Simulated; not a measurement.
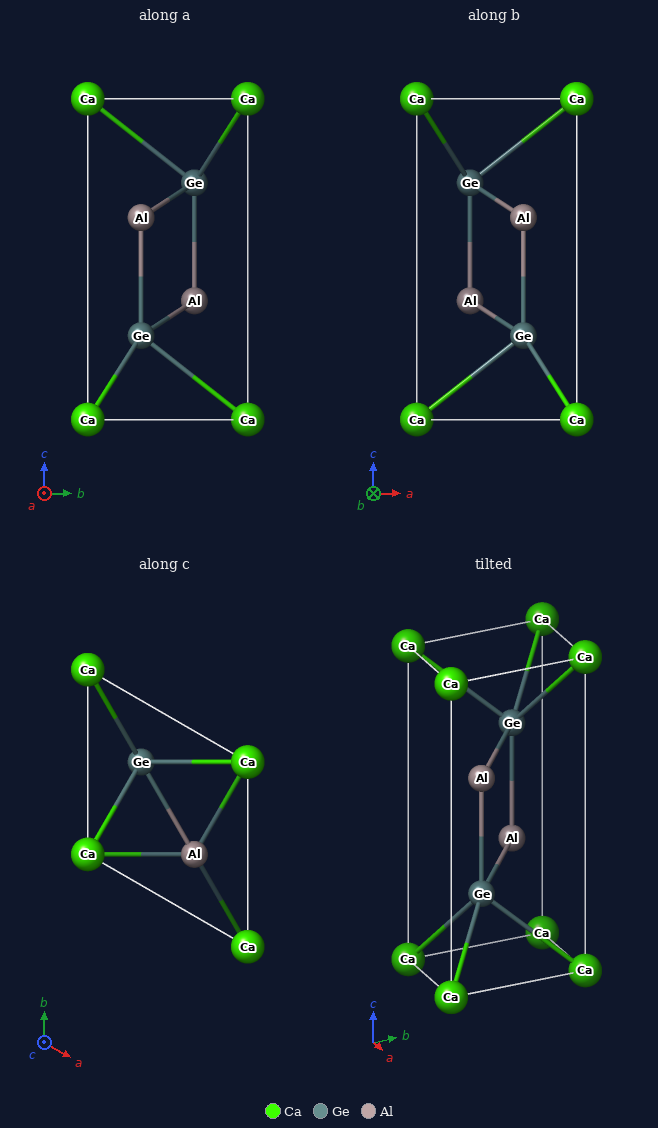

Figure: ball-and-stick view along the a axis, along the b axis, along the c axis and slightly off an axis. The lines enclose the conventional unit cell; boundary atoms appear with their images.

Lattice parameters: a = 4.1028 Å, b = 4.1028 Å, c = 7.1232 Å, α = 90.000°, β = 90.000°, γ = 120.000°.

Transcribe the picture into a CIF with its space group and independent sites, with free fractional coordinates to two decimals.

Answer.
```cif
data_structure
_symmetry_space_group_name_H-M 'P -3 m 1'
_symmetry_Int_Tables_number 164
_cell_length_a 4.1028
_cell_length_b 4.1028
_cell_length_c 7.1232
_cell_angle_alpha 90.000
_cell_angle_beta 90.000
_cell_angle_gamma 120.000
_cell_volume 103.84
loop_
_atom_site_label
_atom_site_type_symbol
_atom_site_symmetry_multiplicity
_atom_site_Wyckoff_symbol
_atom_site_fract_x
_atom_site_fract_y
_atom_site_fract_z
_atom_site_occupancy
Ca1 Ca 1 a 0.00 0.00 0.00 1
Ge1 Ge 2 d 0.6667 0.3333 0.26 1
Al1 Al 2 d 0.6667 0.3333 0.63 1
```

Shown is a generated cell, made by putting these elements into a known structure type (the compound may or may not exist in this form), as it stood before any relaxation. A calculation with the program used it as input.

The run behind this (5 atoms in its input) took 89 s (wall time) on one thread of AMD EPYC 7R43 (Zen 3), with a peak memory of 0.7 GiB. The command was `dft run input.yaml --threads 1 --pin off --max-ram 2560MiB --backend cpu --events-out ev --progress --plain --runs-dir out`. The host was shared, so the time is rough. The program was a development build.
